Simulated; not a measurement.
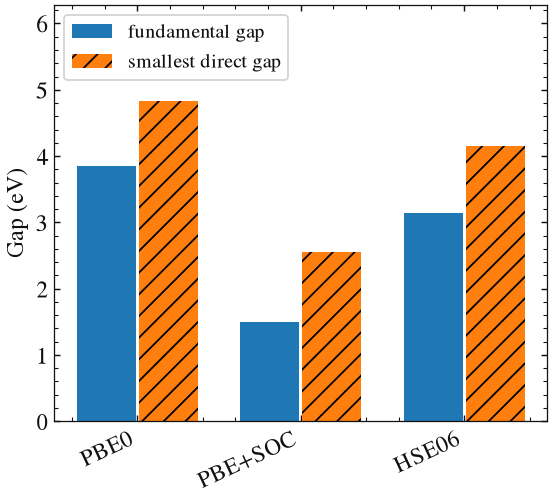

Gaps of SnPbO$_{3}$, space group Pm-3m, 5 atoms in the cell, cubic perovskite type, at several levels of theory on one cell (plane waves and PAW; edges over the mesh and the special points).

How does the gap depend on the level, and does its kind change?

Answer. In rising order: PBE+SOC 1.49 eV, HSE06 3.14 eV and PBE0 3.85 eV. It is indirect at every level.

Run times: 3 timed runs behind this (inputs of 5 atoms) took 30 to 78 s of wall time each, on one NVIDIA H100 GPU, with 2 threads of AMD EPYC 7R13 (Zen 3). The hosts were shared, and the program was a development build.
